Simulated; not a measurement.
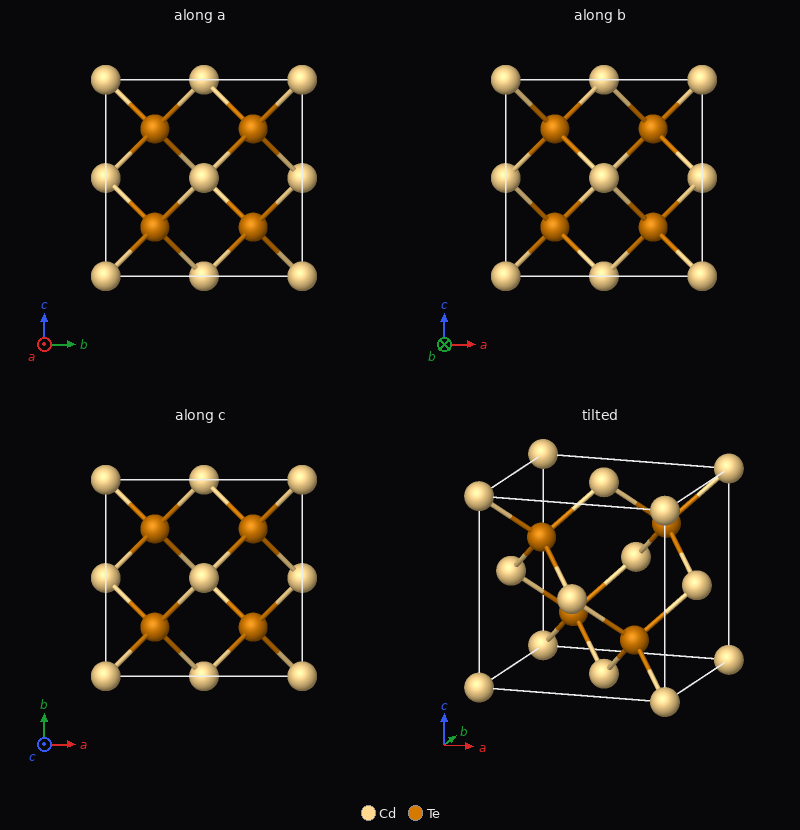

The image is a ball-and-stick drawing of a crystal, viewed along the a axis, along the b axis, along the c axis and slightly off an axis. The wireframe shows the conventional unit cell.

Lattice parameters: a = 6.6437 Å, b = 6.6437 Å, c = 6.6437 Å, α = 90.000°, β = 90.000°, γ = 90.000°.

Express the structure as a CIF in P1 with every atom of the cell.

```cif
data_structure
_symmetry_space_group_name_H-M 'P 1'
_symmetry_Int_Tables_number 1
_cell_length_a 6.6437
_cell_length_b 6.6437
_cell_length_c 6.6437
_cell_angle_alpha 90.000
_cell_angle_beta 90.000
_cell_angle_gamma 90.000
_cell_volume 293.25
loop_
_atom_site_label
_atom_site_type_symbol
_atom_site_fract_x
_atom_site_fract_y
_atom_site_fract_z
_atom_site_occupancy
Cd1 Cd 0.0000 0.0000 0.0000 1
Te1 Te 0.2500 0.2500 0.7500 1
Cd2 Cd 0.0000 0.5000 0.5000 1
Te2 Te 0.2500 0.7500 0.2500 1
Cd3 Cd 0.5000 0.0000 0.5000 1
Te3 Te 0.7500 0.2500 0.2500 1
Cd4 Cd 0.5000 0.5000 0.0000 1
Te4 Te 0.7500 0.7500 0.7500 1
```

It goes back to a structure type known for this compound. The cell was then strained or its atoms displaced on purpose. The program was used for an electronic-structure calculation on it.

The r2SCAN single point behind this (2 atoms in its input) needed 5.9 s of wall time on 4 threads of Arm Neoverse V1, with a peak memory of 0.62 GiB. Launch command: `dft run input.yaml --threads 4 --pin off --max-ram 7168MiB --backend cpu --events-out ev --progress --plain --runs-dir out`. The host was shared, and the program was a development build.
